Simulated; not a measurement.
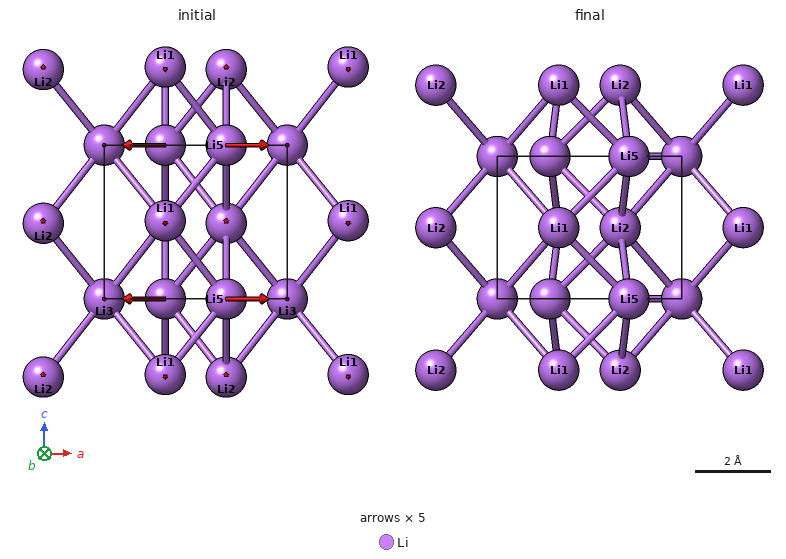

The structure of a crystal of Li (built on the random type) (coarse preliminary run) before (left) and after (right) a relaxation, at one scale. The red arrows give the displacements (the part carried along by the change of the cell is left out), magnified 5 times.

The picture is a ball-and-stick view of the cell of the calculation, seen along the b axis.

Case: random cell with space group P321 (No. 150).

Method: DFT PBE, scalar-relativistic, plane waves, PAW.

Input
```yaml
crystal:
  lattice:
    - [5.6510002155, 0.0, 0.0]
    - [-2.8255001078, 4.8939097434, 0.0]
    - [0.0, 0.0, 4.1133609456]
  atoms:
    - { symbol: Li, position: [0.3333333333, 0.6666666667, 0.50819] }
    - { symbol: Li, position: [0.6666666667, 0.3333333333, 0.49181] }
    - { symbol: Li, position: [0.0, 0.666665, 0.0] }
    - { symbol: Li, position: [0.333335, 0.333335, 0.0] }
    - { symbol: Li, position: [0.666665, 0.0, 0.0] }
basis:
  ecutwfc: 420
kpoints:
  mp_grid: { grid: [6, 6, 4] }
hamiltonian:
  xc: pbe
scf:
  occupations: { method: gaussian, width: 0.1 }
  lower_state_search: "off"
output:
  forces: true
  stress: true
  eigenvalues: true
relax:
  adjacent_minimum: "off"
  f_tol: 0.04
  max_steps: 70
  cell: { stress_tol: 0.4 }
```

Question: Describe what moved and what it gained.

Answer: The largest moves relative to the cell, 0.27 Å, are those of Li3, Li4 and Li5. Li5 goes along +a. The volume changes by −5.8 %, with a = b 5.651 → 5.697 Å (+0.8 %), c 4.113 → 3.812 Å (−7.3 %). Among the contacts that change: Li3–Li4 3.263 → 2.819 Å, Li1–Li3 2.764 → 2.797 Å, Li1–Li3 (another image) 2.814 → 2.799 Å. Among the angles between lasting bonds that change: Li1–Li3–Li2 140.9° → 128.3°, Li1–Li3–Li2 140.2° → 128.2°, Li3–Li1–Li3 95.0° → 85.9°. The space group (tolerance 0.01 Å) goes from P321 (No. 150) to P-62m (No. 189). Over 3 accepted moves (4 points after the start) the energy falls by 29.0 meV per atom. Largest force component: 0.37 eV/Å at the start, 0.014 eV/Å at the end. Pressure: 0.09 GPa at the start and −0.09 GPa at the end. The SCF was repeated once at an unchanged geometry on a basis and grid sized afresh for the cell, which shifted the energy by less than 0.05 meV per atom at most. The run took of the order of 10 core-seconds on a shared host.

Limits of the set-up: the k-point mesh may be coarse for a cell with partly filled bands.
